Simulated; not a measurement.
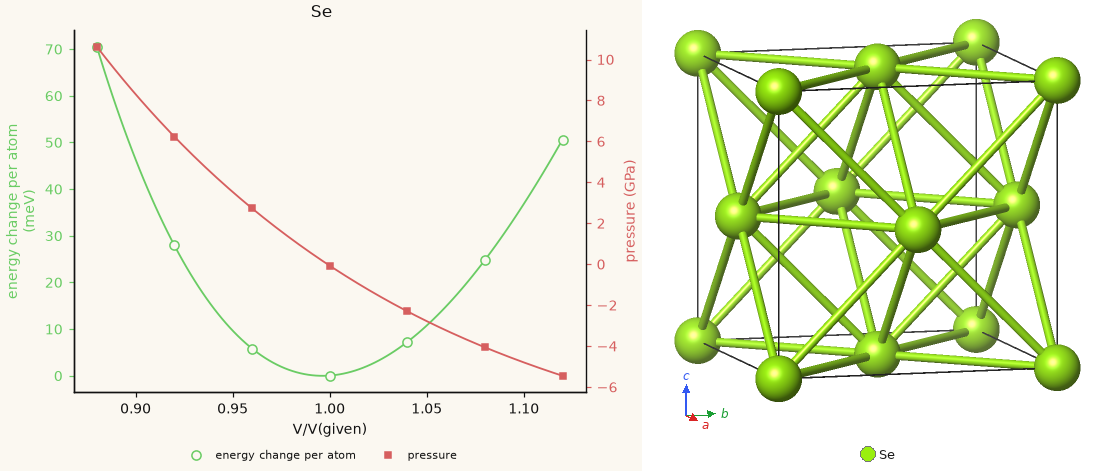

Caption: Energy change per atom and pressure against V/V(given) for Se, space group Fm-3m (No. 225). The conventional cell is drawn beside the plot.

V(given) is 20.86 Å³/atom.

A third-order Birch–Murnaghan fit gives V0 = 20.78 Å³/atom, B0 = 63.2 GPa and B′ = 4.6. The energy change per atom is 70.53 meV at V/V(given) 0.88 and 50.63 meV at 1.12; the lowest computed point is at V/V(given) 1.00 (0.00 meV), in a single well. The pressure falls from 10.63 GPa at V/V(given) 0.88 to −5.45 GPa at 1.12, and changes sign near 1.00.

How it was computed, with an electronic-structure code: plane-wave DFT, scalar-relativistic PAW made under PBE with cores redone for the functional, no dispersion; the given relaxed cell is scaled uniformly, energy at zero smearing counts from the unscaled cell, pressure at the given Fermi-Dirac smearing is positive in compression. Level: revPBE, no spin polarisation.

wave cutoff 420 eV; smearing width 0.1 eV; k mesh 14×14×14.

Cell as given: a = 3.090 Å, b = 3.090 Å, c = 3.090 Å, α = 60.00°, β = 60.00°, γ = 60.00°; 1 atom.

Timing: 7 timed runs behind this (revPBE equation of state) took 0.78 to 1.4 s of wall time each (median 0.99 s), on 2 threads (processor not recorded). The program was a development build.
